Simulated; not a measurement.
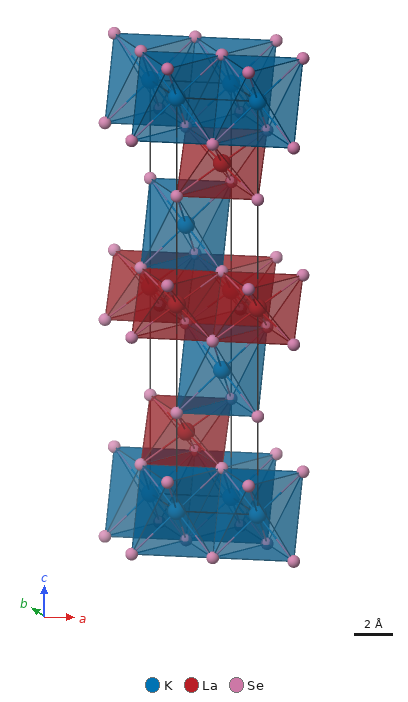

The structure (polyhedral view of the cell 3 times as large as that of the calculation, set on its symmetry axes, seen slightly off an axis; polyhedra are completed across the faces of the cell). An atom can appear more than once, as a periodic image.

# Run report: KLaSe₂, single-point calculation (part 1 of 2)

- system: KLaSe₂ (R-3m, 4 atoms in the cell)
- method: DFT, LC-wPBE, plane waves, PAW, no spin polarisation

The structure was built on a prototype by a generator; it need not be a known phase. The geometry comes from this level: r2SCAN.

## Log
```
Warning: output.stress: scf.convergence.dr2_threshold = 1e-7 eV (the SCF's general default) is looser than the 4e-10 eV advised for a printed stress (1e-10 eV for each atom of the cell: 4). What an SCF threshold leaves in a stress goes as its square root, and in the free energy as the threshold itself, and one threshold admits the most on a small cell: of the crystals measured, under no hybrid functional and no lock of the moments, on runs that ended without the residual-converged pass, on stresses that held no estimate of that error, the worst erred by over 100 MPa in a component at 1e-7 eV an atom and by under 5 at 1e-10. Set scf.convergence.dr2_threshold to 4e-10 eV or tighter. The threshold is an SCF's pass mark: one that does not reach it within its budget of iterations ends unconverged, or closes short of it on a stop that the run arms, and scf.convergence.dr2_threshold's page says what that costs each kind of run
Warning: output.stress: scf.exx.energy_threshold = 1e-6 eV is looser than the 4e-8 eV advised for a stress under a hybrid functional (1e-8 eV for each atom of the cell: 4). Every SCF of the exchange loop can meet its threshold on dr2 while the loop round them stops early: no threshold on dr2 bounds what that leaves in the stress. Set scf.exx.energy_threshold to 4e-8 eV or tighter. The threshold is the loop's pass mark: a loop that does not reach it within its budget of cycles ends unconverged, and scf.exx.energy_threshold's page has the law
basis.fft_grid_basis auto: the FFT boxes are laid along the combinations [[1, -1, 0], [0, 1, 0], [0, -1, 1]] of the cell's own vectors, 4.439, 8.025 and 4.439 Å long. The dense box has 30×54×30 points. Along the cell's own vectors, as sized, it would have 54×54×54, 3.24 times as many. Of the 12 symmetry operations that the crystal satisfies within crystal.symmetry.tolerance (time reversal apart; of a slab, those that keep its plane) the dense box along the cell's own vectors carries 12, and the one as laid loses 8 of those. basis.fft_grid_basis: typed keeps the cell's own vectors: state it where this run's energies or levels are differenced outside the engine with another run's, or held beside a run that keeps those vectors. Those combinations have planes normal to reciprocal vector 3, as the cell's own vectors have. Each planar average written beside output.write_density, output.write_potential has a row for each plane of the box: 30. The volumetric files lie along those combinations, not along the cell's own vectors: a cube or XSF file states them, and fields.json those of NumPy files.
scf.n_extra_bands = 5 over 26 filled bands (N_el = 52.0): the run solves 31 bands
Engine: dft, aarch64-unknown-linux-gnu
Pseudopotentials: kind: paw
Pseudopotential: K, paw, valence charge 9, recommended cutoff 420 eV (normal), K.paw
Pseudopotential: La, paw, valence charge 11, recommended cutoff 420 eV (normal), La.paw
Pseudopotential: Se, paw, valence charge 16, recommended cutoff 420 eV (normal), Se.paw
Functional definition: LC-wPBE
  parameter omega = 0.4/bohr
  exchange = pbe_x_sr(omega) + exact_x_lr(omega)
  correlation = pbe_c
davidson cushion auto → on  (no smearing: the cushion is to keep the highest requested band from converging to the state above it; pin scf.eigensolver.cushion to override)
Crystal: 4 atoms, lattice volume = 129.779 Å³
Basis set: ecut = 420 eV, 2533 PW (Γ), FFT grids on a1−a2, a2, −a2+a3, exchange–correlation on 60×108×60 points (8 copies of the dense FFT grid, shifted against one another)
Bands: 31, of which v1, the nominal top of the filled ones, is band 26 counted from 1 (25 counted from 0)
Symmetry: 12 space group operations
Space group: R-3m (ITA 166), of the structure as read, at distance tolerance 5.1e-5 Å
k-points: 13 of 64
Non-local potential: K, projectors of the file, l = 0: 3, l = 1: 2, l = 2: 2
Non-local potential: La, projectors of the file, l = 0: 3, l = 1: 2, l = 2: 2, l = 3: 3
Non-local potential: Se, projectors of the file, l = 0: 2, l = 1: 2, l = 2: 3, l = 3: 1
PAW form: soft (Blöchl's): semilocal exchange-correlation on the pseudo side does not see the compensation charge
PAW frozen core: K, regenerated for the run's functional, and the local potential with it (the file was generated under x = pbe(κ = 0.804, μ = 0.2195149727645171), c = pbe(β = 0.06672455060314922))
PAW frozen core: La, regenerated for the run's functional, and the local potential with it (the file was generated under x = pbe(κ = 0.804, μ = 0.2195149727645171), c = pbe(β = 0.06672455060314922))
PAW frozen core: Se, regenerated for the run's functional, and the local potential with it (the file was generated under x = pbe(κ = 0.804, μ = 0.2195149727645171), c = pbe(β = 0.06672455060314922))
PAW one-centre angular grid: K, 110 points (default); XC on 64 Gauss nodes
PAW one-centre angular grid: La, 590 points (default); XC on 64 Gauss nodes
PAW one-centre angular grid: Se, 590 points (default); XC on 64 Gauss nodes
Initial density: superposition of atomic densities (neutral atoms: chi_scale 0, normalization atom), corrected by the library's trained network
Initial wavefunctions: pseudopotential atomic-orbital guess
Functional: x = pbe(κ = 0.804, μ = 0.2195149727645171), c = pbe(β = 0.06672455060314922), warm-up for x = pbe(κ = 0.804, μ = 0.2195149727645171) + 1 (exact − pbe) at long range (ω = 0.7558904498503081 Å⁻¹), c = pbe(β = 0.06672455060314922)
SCF iter   1: F=—  HF=-18733.333035 eV  |F-HF|=—  |Δ(HF+E_count)|=         —  Δρ=5.56e-4  dr2=2.09e-4  ethr=1.77e-3  ⟨swp⟩=2.4  Hψ=2649  notcnv=0
preconditioner: auto → none  [insulator: Δε(μ)=2.285 eV  Ē_g=11.076 eV  n_scr=28 (ndim 8)  ℏωp=17.2 eV  f_vac=0.078]
SCF iter   2: F=-18733.334622 eV  HF=-18733.334610 eV  |F-HF|=1.22e-5  |Δ(HF+E_count)|=   1.57e-3  Δρ=3.01e-4  dr2=1.28e-4  ethr=4.03e-7  ⟨swp⟩=8.0  Hψ=1777  notcnv=0  defer=7
SCF 1 stopped early in 2 iterations: F = -18733.334622 eV  dr2 = 1.28e-4
  greatest PAW one-centre occupation: 1.000 electrons in one spin orbital (limit 2), on the Se atom at site 3 (counted from 0), in its partial waves of l = 2
Initial density: handed on by an earlier stage of this run
Initial wavefunctions: those handed on with the density
Functional: x = pbe(κ = 0.804, μ = 0.2195149727645171) + 1 (exact − pbe) at long range (ω = 0.7558904498503081 Å⁻¹), c = pbe(β = 0.06672455060314922)
Exchange kernel: α = 0.0000 at short range, 1.0000 at long range (ω = 0.7559 Å⁻¹), several ranges, Wigner–Seitz truncation, v(0) = 13485.1742 eV·Å³, q-mesh 4×4×4, nearest image of the exchange supercell L = 17.76 Å, pair-density grid 27×54×27, without the augmentation charges, whose exchange is taken in its separable form by FFT convolution over the k-point mesh (the finest that the files' search goes to), smooth part of the exact exchange by density-matrix convolution
Frozen-core exchange: fock
SCF iter   1: F=—  HF=-18734.304775 eV  |F-HF|=—  |Δ(HF+E_count)|=         —  Δρ=5.62e-3  dr2=1.26e-1  ethr=2.46e-6  ⟨swp⟩=11.1  Hψ=2439  notcnv=0
preconditioner: auto → none  [insulator: Δε(μ)=7.660 eV  Ē_g=19.978 eV  n_scr=28 (ndim 8)  ℏωp=17.2 eV  f_vac=0.078]
SCF iter   2: F=—  HF=-18734.250470 eV  |F-HF|=—  |Δ(HF+E_count)|=   5.43e-2  Δρ=1.86e-3  dr2=2.89e-2  ethr=2.46e-6  ⟨swp⟩=7.8  Hψ=1818  notcnv=0  defer=13
SCF iter   3: F=—  HF=-18734.387805 eV  |F-HF|=—  |Δ(HF+E_count)|=   1.37e-1  Δρ=1.96e-3  dr2=1.10e-2  ethr=2.46e-6  ⟨swp⟩=5.4  Hψ=1701  notcnv=0
SCF iter   4: F=—  HF=-18734.383699 eV  |F-HF|=—  |Δ(HF+E_count)|=   4.11e-3  Δρ=7.42e-4  dr2=3.57e-3  ethr=2.46e-6  ⟨swp⟩=5.9  Hψ=1305  notcnv=0  defer=2
SCF iter   5: F=—  HF=-18734.397504 eV  |F-HF|=—  |Δ(HF+E_count)|=   1.38e-2  Δρ=5.33e-4  dr2=1.24e-3  ethr=8.75e-7  ⟨swp⟩=5.1  Hψ=1391  notcnv=0
iter 6 solved again at ethr=2.24e-8 eV; its pass at ethr=8.75e-7 eV (dr2=1.17e-5 eV) is discarded
SCF iter   6: F=—  HF=-18734.397155 eV  |F-HF|=—  |Δ(HF+E_count)|=   3.49e-4  Δρ=7.09e-5  dr2=3.39e-4  ethr=2.24e-8  ⟨swp⟩=4.0  Hψ=2434  notcnv=0
SCF iter   7: F=—  HF=-18734.398661 eV  |F-HF|=—  |Δ(HF+E_count)|=   1.51e-3  Δρ=1.51e-4  dr2=1.02e-4  ethr=2.24e-8  ⟨swp⟩=5.3  Hψ=1554  notcnv=0
SCF iter   8: F=-18734.398635 eV  HF=-18734.398635 eV  |F-HF|=1.79e-7  |Δ(HF+E_count)|=   2.68e-5  Δρ=1.25e-5  dr2=3.12e-5  ethr=2.24e-8  ⟨swp⟩=5.5  Hψ=1344  notcnv=0
SCF 2 stopped early in 8 iterations: F = -18734.398635 eV  dr2 = 3.12e-5
  Residual-converged pass: ⟨swp⟩=4.0  Hψ=1273  notcnv=0  max |occ|·‖R‖ = 6.0e-6 eV (tolerance 6.7e-6 eV)  dr2=3.12e-5  dr2_onsite=1.71e-8  max |Δocc| = 0.0e0
hybrid outer 1: dexx = +2.687e-1 eV, tail = 1.64e-2 eV
Exchange kernel: α = 0.0000 at short range, 1.0000 at long range (ω = 0.7559 Å⁻¹), several ranges, Wigner–Seitz truncation, v(0) = 13485.1742 eV·Å³, q-mesh 4×4×4, nearest image of the exchange supercell L = 17.76 Å, pair-density grid 27×54×27, without the augmentation charges, whose exchange is taken in its separable form by FFT convolution over the k-point mesh (the finest that the files' search goes to), smooth part of the exact exchange by density-matrix convolution
Frozen-core exchange: fock
SCF iter   1: F=—  HF=-18734.459597 eV  |F-HF|=—  |Δ(HF+E_count)|=         —  Δρ=5.11e-4  dr2=1.76e-3  ethr=1.58e-4  ⟨swp⟩=5.2  Hψ=1059  notcnv=0
preconditioner: auto → none  [insulator: Δε(μ)=7.704 eV  Ē_g=17.085 eV  n_scr=28 (ndim 8)  ℏωp=15.3 eV  f_vac=0.080]
SCF iter   2: F=—  HF=-18734.462673 eV  |F-HF|=—  |Δ(HF+E_count)|=   3.08e-3  Δρ=3.26e-4  dr2=4.57e-4  ethr=1.58e-6  ⟨swp⟩=5.7  Hψ=1371  notcnv=0
SCF iter   3: F=—  HF=-18734.463023 eV  |F-HF|=—  |Δ(HF+E_count)|=   3.50e-4  Δρ=1.23e-4  dr2=5.44e-5  ethr=6.67e-7  ⟨swp⟩=5.3  Hψ=1234  notcnv=0  defer=5
SCF iter   4: F=-18734.463111 eV  HF=-18734.463126 eV  |F-HF|=1.46e-5  |Δ(HF+E_count)|=   1.03e-4  Δρ=7.41e-5  dr2=1.88e-5  ethr=7.00e-8  ⟨swp⟩=5.5  Hψ=1398  notcnv=0  defer=2
SCF 3 stopped early in 4 iterations: F = -18734.463111 eV  dr2 = 1.88e-5
  Residual-converged pass: ⟨swp⟩=4.0  Hψ=1377  notcnv=0  max |occ|·‖R‖ = 6.1e-6 eV (tolerance 6.7e-6 eV)  dr2=1.89e-5  dr2_onsite=8.39e-7  max |Δocc| = 0.0e0
hybrid outer 2: dexx = +6.854e-3 eV, tail = 3.92e-4 eV, Δε = 7.55e-2 eV (about 1.40e-2 eV left of the loop's levels), ΔF = 4.11e-2 eV/Å (tail 6.37e-2)
Exchange kernel: α = 0.0000 at short range, 1.0000 at long range (ω = 0.7559 Å⁻¹), several ranges, Wigner–Seitz truncation, v(0) = 13485.1742 eV·Å³, q-mesh 4×4×4, nearest image of the exchange supercell L = 17.76 Å, pair-density grid 27×54×27, without the augmentation charges, whose exchange is taken in its separable form by FFT convolution over the k-point mesh (the finest that the files' search goes to), smooth part of the exact exchange by density-matrix convolution
Frozen-core exchange: fock
SCF iter   1: F=—  HF=-18734.463807 eV  |F-HF|=—  |Δ(HF+E_count)|=         —  Δρ=3.18e-5  dr2=4.39e-6  ethr=3.76e-6  ⟨swp⟩=5.8  Hψ=1083  notcnv=0
preconditioner: auto → none  [insulator: Δε(μ)=7.712 eV  Ē_g=16.993 eV  n_scr=28 (ndim 8)  ℏωp=15.3 eV  f_vac=0.081]
SCF iter   2: F=—  HF=-18734.463830 eV  |F-HF|=—  |Δ(HF+E_count)|=   2.29e-5  Δρ=2.67e-5  dr2=1.23e-6  ethr=5.03e-9  ⟨swp⟩=7.2  Hψ=1658  notcnv=0  defer=5
SCF iter   3: F=—  HF=-18734.463833 eV  |F-HF|=—  |Δ(HF+E_count)|=   2.74e-6  Δρ=1.29e-5  dr2=3.33e-7  ethr=1.64e-9  ⟨swp⟩=6.7  Hψ=1329  notcnv=0  defer=10
SCF iter   4: F=—  HF=-18734.463833 eV  |F-HF|=—  |Δ(HF+E_count)|=   1.28e-7  Δρ=4.00e-6  dr2=7.24e-8  ethr=4.73e-10  ⟨swp⟩=6.7  Hψ=1383  notcnv=0  defer=5
SCF iter   5: F=—  HF=-18734.463833 eV  |F-HF|=—  |Δ(HF+E_count)|=   4.32e-8  Δρ=1.72e-6  dr2=1.02e-8  ethr=8.92e-11  ⟨swp⟩=6.2  Hψ=1327  notcnv=0  defer=6
SCF iter   6: F=—  HF=-18734.463833 eV  |F-HF|=—  |Δ(HF+E_count)|=   1.20e-9  Δρ=6.10e-7  dr2=1.92e-9  ethr=1.46e-11  ⟨swp⟩=5.9  Hψ=1217  notcnv=0  defer=3
SCF iter   7: F=-18734.463833 eV  HF=-18734.463833 eV  |F-HF|=3.82e-10  |Δ(HF+E_count)|=  3.24e-10  Δρ=2.88e-7  dr2=5.05e-10  ethr=2.71e-12  ⟨swp⟩=5.8  Hψ=1228  notcnv=0  defer=9
SCF 4 converged in 7 iterations: F = -18734.463833 eV  dr2 = 5.05e-10
  Residual-converged pass: ⟨swp⟩=3.8  Hψ=1019  notcnv=0  max |occ|·‖R‖ = 6.1e-7 eV (tolerance 6.2e-7 eV)  dr2=5.13e-10  dr2_onsite=2.91e-11  max |Δocc| = 0.0e0
hybrid outer 3: dexx = +4.753e-5 eV, tail = 5.94e-6 eV, Δε = 4.50e-3 eV (about 1.13e-3 eV left of the loop's levels), ΔF = 7.77e-3 eV/Å (tail 1.00e-2)
Exchange kernel: α = 0.0000 at short range, 1.0000 at long range (ω = 0.7559 Å⁻¹), several ranges, Wigner–Seitz truncation, v(0) = 13485.1742 eV·Å³, q-mesh 4×4×4, nearest image of the exchange supercell L = 17.76 Å, pair-density grid 27×54×27, without the augmentation charges, whose exchange is taken in its separable form by FFT convolution over the k-point mesh (the finest that the files' search goes to), smooth part of the exact exchange by density-matrix convolution
Frozen-core exchange: fock
SCF iter   1: F=—  HF=-18734.463845 eV  |F-HF|=—  |Δ(HF+E_count)|=         —  Δρ=5.21e-6  dr2=1.05e-7  ethr=5.72e-8  ⟨swp⟩=7.7  Hψ=1187  notcnv=0
preconditioner: auto → none  [insulator: Δε(μ)=7.712 eV  Ē_g=16.972 eV  n_scr=28 (ndim 8)  ℏωp=15.3 eV  f_vac=0.081]
SCF iter   2: F=—  HF=-18734.463845 eV  |F-HF|=—  |Δ(HF+E_count)|=   3.44e-7  Δρ=3.39e-6  dr2=2.74e-8  ethr=1.08e-10  ⟨swp⟩=6.5  Hψ=1403  notcnv=0  defer=42
SCF iter   3: F=—  HF=-18734.463845 eV  |F-HF|=—  |Δ(HF+E_count)|=   5.02e-8  Δρ=1.48e-6  dr2=4.14e-9  ethr=3.37e-11  ⟨swp⟩=6.3  Hψ=1397  notcnv=0  defer=37
SCF iter   4: F=-18734.463845 eV  HF=-18734.463845 eV  |F-HF|=5.82e-11  |Δ(HF+E_count)|=  6.51e-10  Δρ=3.54e-7  dr2=4.64e-10  ethr=6.22e-12  ⟨swp⟩=5.8  Hψ=1266  notcnv=0  defer=44
SCF 5 converged in 4 iterations: F = -18734.463845 eV  dr2 = 4.64e-10
  Residual-converged pass: ⟨swp⟩=3.1  Hψ=1121  notcnv=0  max |occ|·‖R‖ = 6.2e-7 eV (tolerance 6.2e-7 eV)  dr2=4.63e-10  dr2_onsite=9.74e-12  max |Δocc| = 0.0e0
hybrid outer 4: dexx = +7.943e-7 eV, tail = 1.40e-7 eV, Δε = 4.25e-4 eV (about 1.30e-4 eV left of the loop's levels), ΔF = 3.64e-5 eV/Å (tail 1.53e-3)
Exchange kernel: α = 0.0000 at short range, 1.0000 at long range (ω = 0.7559 Å⁻¹), several ranges, Wigner–Seitz truncation, v(0) = 13485.1742 eV·Å³, q-mesh 4×4×4, nearest image of the exchange supercell L = 17.76 Å, pair-density grid 27×54×27, without the augmentation charges, whose exchange is taken in its separable form by FFT convolution over the k-point mesh (the finest that the files' search goes to), smooth part of the exact exchange by density-matrix convolution
Frozen-core exchange: fock
SCF iter   1: F=—  HF=-18734.463845 eV  |F-HF|=—  |Δ(HF+E_count)|=         —  Δρ=8.53e-7  dr2=1.61e-9  ethr=1.35e-9  ⟨swp⟩=9.4  Hψ=1276  notcnv=0
preconditioner: auto → none  [insulator: Δε(μ)=7.712 eV  Ē_g=16.961 eV  n_scr=28 (ndim 8)  ℏωp=15.3 eV  f_vac=0.081]
SCF iter   2: F=-18734.463845 eV  HF=-18734.463845 eV  |F-HF|=2.15e-10  |Δ(HF+E_count)|=   7.10e-9  Δρ=5.64e-7  dr2=5.12e-10  ethr=1.53e-12  ⟨swp⟩=6.1  Hψ=1392  notcnv=0  defer=58
SCF 6 converged in 2 iterations: F = -18734.463845 eV  dr2 = 5.12e-10
  Residual-converged pass: ⟨swp⟩=2.9  Hψ=848  notcnv=0  max |occ|·‖R‖ = 6.1e-7 eV (tolerance 6.2e-7 eV)  dr2=5.10e-10  dr2_onsite=8.23e-11  max |Δocc| = 0.0e0
```

The LC-wPBE single point behind this (4 atoms in its input) took 3.6 min of wall time on 2 threads of Arm Neoverse N1, with a peak memory of 1.6 GiB. The command was `dft run input.yaml --threads 2 --pin off --max-ram 2211MiB --backend cpu --events-out ev --progress --plain --runs-dir out`. The host was shared, so the time is rough. The program was a development build.
